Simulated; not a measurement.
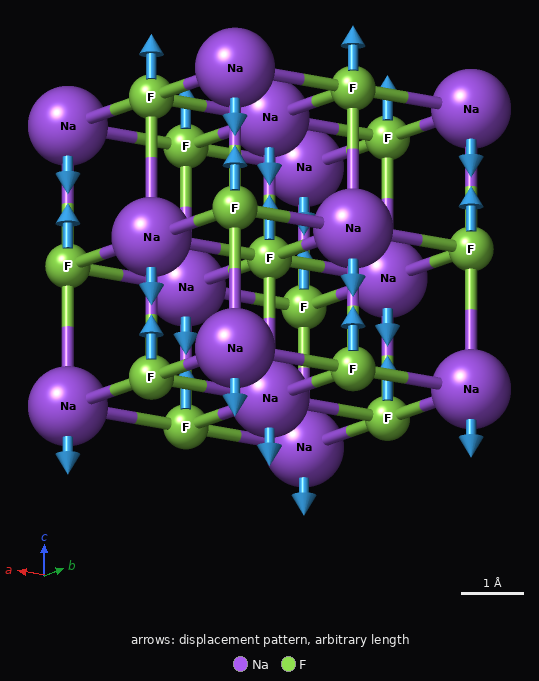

The lowest optical mode of a crystal of NaF (a generated structure), space group Fm-3m (No. 225), at the zone centre. The blue arrows give the relative displacements of the atoms. The picture is a ball-and-stick view of the conventional cell (4 times the calculation's cell), seen from a free direction. Lengths and directions refer to the drawn axes.

Computed with DFT PBE, scalar-relativistic, plane waves, PAW. Settings: plane-wave cutoff 420 eV; k-point mesh 8 × 8 × 8; occupations fixed; no spin polarisation.

Frequencies are those without the non-analytic (LO–TO) term.

Q: Is this crystal at a minimum with respect to the drawn distortion?

A: Yes: this softest mode has a real frequency, and so have all others here. That speaks for this wave vector alone: the rest of the zone isn't judged here. This is the T₁u mode (triply degenerate; one member of the set is drawn) at 6.71 THz, the only optical level, infrared-active by symmetry. The F sublattice moves against the Na sublattice, along c; it stretches short F–Na bonds (2.35 Å); the kinetic energy is shared as F 55 %, Na 45 %. Its infrared intensity is 6.9 (D/Å)²/amu for the set. The value is the transverse one; the longitudinal partner lies at 389 cm⁻¹.

Run time: the PBE phonon run behind this needed 87 s on one thread of Intel Xeon Platinum 8488C (Sapphire Rapids), with a peak memory of 0.69 GiB. Command: `dft run input.yaml --threads 1 --pin off --max-ram 2560MiB --backend cpu --events-out ev --progress --plain --runs-dir out`. The host was shared with other jobs. The program was a development build.
